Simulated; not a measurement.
**TaN: a changed input and its effect**

System: TaN (P6₃mc, 4 atoms in the cell).
Method of run 1: DFT, PBEsol, dispersion d4, plane waves, PAW, no spin polarisation.

Text and figures count atoms from 1; the logs count them from 0 in places.

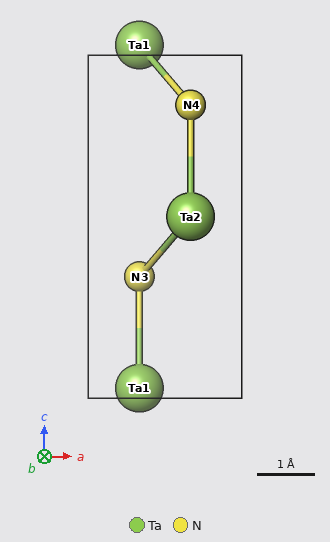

Figure 1. The structure (ball-and-stick view of the cell of the calculation, along the b axis; atoms are numbered from 1 in the order of the input). Near neighbours in the crystal (not all of them lie inside the picture): Ta has 4 N at 1.97 to 2.09 Å and 6 Ta at 3.12 Å; N has 4 Ta at 1.97 to 2.09 Å.

## Input, run 1
```yaml
crystal:
  lattice:
    - [3.1237644157, 0.0, 0.0]
    - [-1.5618822078, 2.7052593394, 0.0]
    - [0.0, 0.0, 6.0477078218]
  atoms:
    - { symbol: Ta, position: [0.3333333333, 0.6666666667, 0.029899355] }
    - { symbol: Ta, position: [0.6666666667, 0.3333333333, 0.529899355] }
    - { symbol: "N", position: [0.3333333333, 0.6666666667, 0.355100645] }
    - { symbol: "N", position: [0.6666666667, 0.3333333333, 0.855100645] }
kpoints:
  mp_grid: { grid: [10, 10, 5] }
scf:
  occupations: { method: fermi_dirac, width: 0.02 }
  mixing: { preconditioner: ldos }
hamiltonian:
  xc: pbesol
  pseudopotentials: { kind: paw }
  dispersion: d4
output:
  forces: true
  stress: true
  eigenvalues: true
  populations: true
  write_density: true
  write_potential: true
  elf: true
  volumetric_format: npy
```

Command:
```bash
dft run input.yaml --threads 1 --pin off --max-ram 3072MiB --backend cpu --events-out ev --progress --plain --runs-dir out
```

Hardware: 1 thread of Intel Xeon (Sapphire Rapids), 64 GiB of memory available, shared host.

## Output, shortened to warnings, some set-up lines, iterations and results (run 1)
```
Basis set: ecut = 420 eV, 1005 PW (Γ), exchange–correlation on 48×48×90 points (8 copies of the dense FFT grid, shifted against one another)
Symmetry: 12 space group operations
k-points: 42 of 500 (time reversal used)
Initial density: superposition of atomic densities (neutral atoms: chi_scale 0, normalization atom), corrected by the library's trained network
[...]
SCF iter   1: F=—  HF=-20374.159495 eV  |F-HF|=—  |Δ(HF+E_count)|=         —  Δρ=1.87e-2  dr2=1.80e-1  ethr=1.77e-3  ⟨swp⟩=6.0  Hψ=4326  notcnv=0
SCF iter   2: F=—  HF=-20374.146151 eV  |F-HF|=—  |Δ(HF+E_count)|=   1.33e-2  Δρ=1.53e-2  dr2=1.13e-1  ethr=5.01e-4  ⟨swp⟩=2.4  Hψ=1867  notcnv=0
SCF iter   3: F=—  HF=-20374.119257 eV  |F-HF|=—  |Δ(HF+E_count)|=   2.69e-2  Δρ=1.01e-3  dr2=4.33e-4  ethr=3.14e-4  ⟨swp⟩=2.0  Hψ=1506  notcnv=0
SCF iter   4: F=—  HF=-20374.119280 eV  |F-HF|=—  |Δ(HF+E_count)|=   2.26e-5  Δρ=2.60e-4  dr2=3.07e-5  ethr=1.20e-6  ⟨swp⟩=2.1  Hψ=1373  notcnv=0
SCF iter   5: F=—  HF=-20374.119272 eV  |F-HF|=—  |Δ(HF+E_count)|=   7.55e-6  Δρ=5.73e-5  dr2=9.53e-7  ethr=8.53e-8  ⟨swp⟩=2.0  Hψ=1592  notcnv=0
SCF iter   6: F=-20374.119272 eV  HF=-20374.119272 eV  |F-HF|=7.14e-9  |Δ(HF+E_count)|=   2.02e-7  Δρ=1.05e-5  dr2=2.72e-8  ethr=2.78e-10  ⟨swp⟩=9.9  Hψ=6471  notcnv=0
SCF 1 converged in 6 iterations: F = -20374.119272 eV  dr2 = 2.72e-8
SCF converged after 6 iterations
Free energy (F): -20374.119272 eV
Harris-Foulkes:  -20374.119272 eV  (|F-HF|=7.14e-9)
Internal energy: -20374.117876 eV  (E = F + TS)
E sigma→0 (E₀):  -20374.118574 eV
Entropy (-TS):   -0.001396 eV (-0.349 meV/atom)
Fermi energy:    16.651349 eV
--- Per-component energies (eV) ---
  E_band       = -234.367734
  E_kinetic    = 994.475616
  E_local      = -1625.581492  (includes V_loc(G=0)·N_el)
  E_nonlocal   = 126.835570
  E_hartree    = 549.611342
  E_xc         = -552.830470
  E_vxc        = -559.366217  (∫ρ·V_xc dr)
  E_paw        = -16790.895977  (= ΣΔE_a)
  E_vpaw       = -269.955234  (= ΣTr[D̂ρ^β])
  E_aug_tail   = 0.000486  (compensation charges beyond the density's cutoff)
  E_ewald      = -3075.587270
  E_disp       = -0.629173  (pairwise vdW)
  E_core_change = 0.483491  (= ΣΔE_core)
  E_smearing   = -0.001396  (= −TS)
  E_closure    = 0.000000  (closes the sum)
  Σ components = -20374.119272   (vs F -20374.119272, Δ=0.00e0)
--- Forces (eV/Å), atoms counted from 1 ---
  atom   1  Ta     0.00000000    -0.00000000    -0.00787385
  atom   2  Ta    -0.00000000     0.00000000    -0.00787385
  atom   3  N      0.00000000     0.00000000     0.00784455
  atom   4  N     -0.00000000     0.00000000     0.00784455
  max |Σ_I F_I| component: 5.86e-5 eV/Å
--- Stress (GPa, compression-positive) ---
       -2.023361       0.000000       0.000000
        0.000000      -2.023361       0.000000
       -0.000000      -0.000000      -2.435249
  P = ⅓ Tr σ = -2.1607 GPa (-21.607 kbar)
--- Löwdin populations: 4 sites ---
  site symbol       q [e]
     0     Ta     12.2366
     1     Ta     12.2366
     2      N      5.6480
     3      N      5.6480
  spilling = 0.006412 (of n_electrons = 36.000000)
```

For run 2 the input was changed thus:
```diff
-  mixing: { preconditioner: ldos }
-  dispersion: d4
```

How does run 2 compare with run 1?

The total energies belong to different models, so their difference says nothing on which is more stable or more accurate. The pressure goes from −2.16 to 0.00 GPa. The dispersion correction adds attraction between all atoms, which pulls the cell inwards and lowers the pressure. The SCF takes 7 iterations against 6.

## Output, shortened to warnings, some set-up lines, iterations and results (run 2)
```
Basis set: ecut = 420 eV, 1005 PW (Γ), exchange–correlation on 48×48×90 points (8 copies of the dense FFT grid, shifted against one another)
Symmetry: 12 space group operations
k-points: 42 of 500 (time reversal used)
Initial density: superposition of atomic densities (neutral atoms: chi_scale 0, normalization atom), corrected by the library's trained network
[...]
SCF iter   1: F=—  HF=-20373.530322 eV  |F-HF|=—  |Δ(HF+E_count)|=         —  Δρ=1.87e-2  dr2=1.80e-1  ethr=1.77e-3  ⟨swp⟩=6.0  Hψ=4326  notcnv=0
SCF iter   2: F=—  HF=-20373.491500 eV  |F-HF|=—  |Δ(HF+E_count)|=   3.88e-2  Δρ=4.93e-3  dr2=7.07e-3  ethr=5.01e-4  ⟨swp⟩=2.2  Hψ=1648  notcnv=0
SCF iter   3: F=—  HF=-20373.490524 eV  |F-HF|=—  |Δ(HF+E_count)|=   9.76e-4  Δρ=2.62e-3  dr2=2.33e-3  ethr=1.96e-5  ⟨swp⟩=1.6  Hψ=1010  notcnv=0
SCF iter   4: F=—  HF=-20373.490103 eV  |F-HF|=—  |Δ(HF+E_count)|=   4.20e-4  Δρ=3.70e-4  dr2=4.40e-5  ethr=6.48e-6  ⟨swp⟩=2.4  Hψ=1296  notcnv=0
SCF iter   5: F=—  HF=-20373.490100 eV  |F-HF|=—  |Δ(HF+E_count)|=   2.88e-6  Δρ=9.38e-5  dr2=3.76e-6  ethr=1.22e-7  ⟨swp⟩=2.0  Hψ=1302  notcnv=0
SCF iter   6: F=—  HF=-20373.490100 eV  |F-HF|=—  |Δ(HF+E_count)|=   3.87e-7  Δρ=1.43e-5  dr2=1.30e-7  ethr=1.04e-8  ⟨swp⟩=2.0  Hψ=1307  notcnv=0
SCF iter   7: F=-20373.490100 eV  HF=-20373.490100 eV  |F-HF|=4.19e-9  |Δ(HF+E_count)|=   9.76e-9  Δρ=3.79e-6  dr2=8.03e-9  ethr=2.78e-10  ⟨swp⟩=8.3  Hψ=5595  notcnv=0
SCF 1 converged in 7 iterations: F = -20373.490100 eV  dr2 = 8.03e-9
SCF converged after 7 iterations
Free energy (F): -20373.490100 eV
Harris-Foulkes:  -20373.490100 eV  (|F-HF|=4.19e-9)
Internal energy: -20373.488704 eV  (E = F + TS)
E sigma→0 (E₀):  -20373.489402 eV
Entropy (-TS):   -0.001396 eV (-0.349 meV/atom)
Fermi energy:    16.651339 eV
--- Per-component energies (eV) ---
  E_band       = -234.368262
  E_kinetic    = 994.476044
  E_local      = -1625.582511  (includes V_loc(G=0)·N_el)
  E_nonlocal   = 126.835783
  E_hartree    = 549.611897
  E_xc         = -552.830522
  E_vxc        = -559.366271  (∫ρ·V_xc dr)
  E_paw        = -16790.896102  (= ΣΔE_a)
  E_vpaw       = -269.955215  (= ΣTr[D̂ρ^β])
  E_aug_tail   = 0.000486  (compensation charges beyond the density's cutoff)
  E_ewald      = -3075.587270
  E_core_change = 0.483491  (= ΣΔE_core)
  E_smearing   = -0.001396  (= −TS)
  E_closure    = -0.000000  (closes the sum)
  Σ components = -20373.490100   (vs F -20373.490100, Δ=0.00e0)
--- Forces (eV/Å), atoms counted from 1 ---
  atom   1  Ta     0.00000000     0.00000000    -0.00052270
  atom   2  Ta     0.00000000    -0.00000000    -0.00052270
  atom   3  N      0.00000000     0.00000000     0.00054924
  atom   4  N      0.00000000     0.00000000     0.00054924
  max |Σ_I F_I| component: 5.31e-5 eV/Å
--- Stress (GPa, compression-positive) ---
       -0.006172       0.000000       0.000000
        0.000000      -0.006172      -0.000000
        0.000000      -0.000000       0.005123
  P = ⅓ Tr σ = -0.0024 GPa (-0.024 kbar)
--- Löwdin populations: 4 sites ---
  site symbol       q [e]
     0     Ta     12.2366
     1     Ta     12.2366
     2      N      5.6480
     3      N      5.6480
  spilling = 0.006412 (of n_electrons = 36.000000)
```

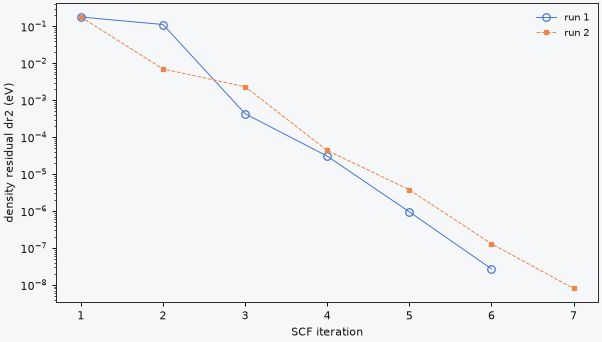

Figure 2. Convergence of the two runs: density residual dr2 against the SCF iteration. Run 1 takes 6 iterations in all, and run 2 takes 7.

## The two runs side by side

| quantity | run 1 | run 2 |
| --- | --- | --- |
| outcome | converged | converged |
| free energy per atom (eV) | −5093.5298 | −5093.3725 |
| pressure (GPa) | −2.16 | 0.00 |
| largest force (eV/Å) | 0.008 | 0.001 |
| SCF iterations | 6 | 7 |
| irreducible k-points | 42 | 42 |
| plane waves at Γ | 1005 | 1005 |
| wall time (shared host) | 4.4 s | 5.3 s |

For both runs: Spin–orbit coupling is left out, which matters for Ta.
